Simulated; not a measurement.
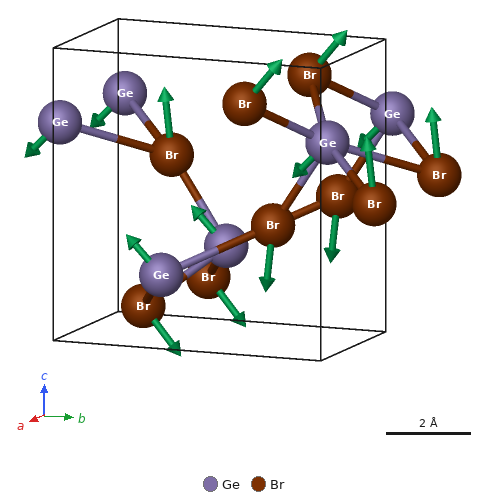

One vibrational mode of a crystal of GeBr₂ (a generated structure) at the zone centre. The green arrows are the displacements of the atoms (eigenvector over the root of the mass), of arbitrary overall length and sign. The picture is a ball-and-stick view of the cell of the calculation, seen slightly off an axis.

These are results of an electronic-structure code, DFT PBE, scalar-relativistic, plane waves, PAW, not measurements.

Input
```yaml
crystal:
  lattice:
    - [4.0845157787, 0.0, 0.0413372147]
    - [0.0, 6.9267527439, 0.0]
    - [-0.0734372323, 0.0, 7.1284790098]
  atoms:
    - { symbol: Ge, position: [0.7502104048, 0.9642411003, 0.7185122047] }
    - { symbol: Ge, position: [0.2497895952, 0.4642411003, 0.2814877953] }
    - { symbol: Br, position: [0.7500534252, 0.7607376497, 0.4213598446] }
    - { symbol: Br, position: [0.7498980099, 0.275668412, 0.1125560519] }
    - { symbol: Br, position: [0.2499465748, 0.2607376497, 0.5786401554] }
    - { symbol: Br, position: [0.2501019901, 0.775668412, 0.8874439481] }
basis:
  ecutwfc: 420
kpoints:
  mp_grid: { grid: [8, 4, 4] }
hamiltonian:
  xc: pbe
scf:
  occupations: { method: fixed }
output:
  eigenvalues: true
phonons:
  method: dfpt
  dielectric: true
  rigid_motions: translations
  eigenvectors: true
  qmesh: [2, 1, 1]
  temperatures: { t_max: 1000, t_step: 100 }
  qpath:
    path:
      - [0.0, 0.0, 0.0]
      - [0.0, 0.5, 0.0]
      - [0.0, 0.5, 0.5]
      - [0.0, 0.0, 0.5]
      - [0.0, 0.0, 0.0]
      - [-0.5, 0.0, 0.5]
      - [-0.5, 0.5, 0.5]
      - [0.0, 0.5, 0.0]
      - [-0.5, 0.5, 0.0]
      - [-0.5, 0.0, 0.0]
      - [0.0, 0.0, 0.0]
    npoints: 8
```

Launched with:
```bash
dft run input.yaml --threads 1 --pin off --max-ram 2560MiB --backend cpu --events-out ev --progress --plain --runs-dir out
```

Frequencies are those without the non-analytic (LO–TO) term.

Describe the mode and give its frequency.

Answer. This is the A mode at 68 cm⁻¹, optical level 5 of 15, counted from below, infrared- and Raman-active by symmetry. It mainly bends the Br–Ge bonds; the kinetic energy is shared as Br 79 %, Ge 21 %. Its infrared intensity is 0.0035 (D/Å)²/amu.

Time and hardware: the PBE phonon run behind this took 12 min (wall time) on one thread of Intel Xeon 6975P-C (Granite Rapids), with a peak memory of 2.2 GiB. The host was shared, and the program was a development build.
